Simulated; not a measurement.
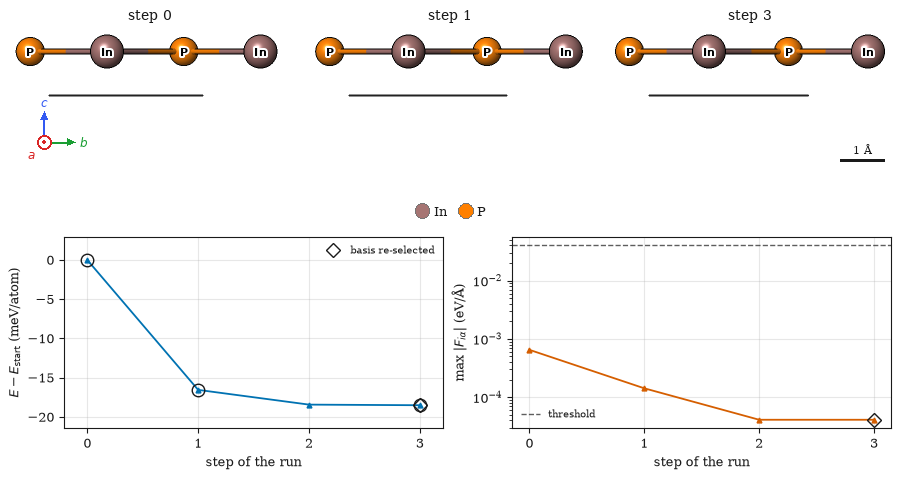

Frames of a relaxation of a free-standing layer of InP (a generated structure, set up in Pmmm) (coarse preliminary run), marked on the history of the run. A ball-and-stick model of the 2 × 1 repeat of the cell, outlined in the plane, without the vacuum, seen along the a axis.

All numbers below come from an electronic-structure code, DFT PBE, scalar-relativistic, plane waves, PAW. Settings: plane-wave cutoff 420 eV; k-point mesh 4 × 6 × 1; occupations gaussian; smearing width 0.1 eV; no spin polarisation; cell and atoms relaxed; force threshold 0.04 eV/Å; at most 70 steps.

> What happens along the run?

The atoms keep their places relative to the cell and the layer's centre (all moves are under 0.005 Å). In the plane the drawn cell goes a 7.968 → 7.752 Å (−2.7 %), b 3.491 → 3.616 Å (+3.6 %). Bond angles that change, for instance: P–In–P 97.6° → 94.0°, P–In–P 82.4° → 86.0°, In–P–In 82.4° → 86.0°. After 2 accepted moves (3 points after the start) the energy has fallen by 18.5 meV per atom. Largest force component: 0.00065 eV/Å at the start, under 0.0001 eV/Å at the end. At 1 point the geometry stayed and the basis and grid were re-selected for the new cell (energy shift of 0.1 meV per atom at most each time). Energy changes below include the shifts from bases selected anew. From step 0 to 1: energy −16.6 meV per atom. From step 1 to 3: energy −2.0 meV per atom.

```
step  E − E(0), meV/atom  largest force component, eV/Å                      note
   0                0.00                         0.0006                          
   1              -16.55                         0.0001                          
   2              -18.43                         0.0000                          
   3              -18.51                         0.0000  same geometry, new basis
```

Limits of the set-up: the k-point mesh may be coarse for a cell with partly filled bands.

The PBE cell relaxation behind this (2 atoms in its input) took 24 s of wall time on one thread of Intel Xeon at 2.7 GHz, with a peak memory of 0.47 GiB. The command was `dft run input.yaml --threads 1 --pin off --max-ram 2560MiB --backend cpu --events-out ev --progress --plain --runs-dir out`. The host was shared, so the time is rough. The program was a development build.
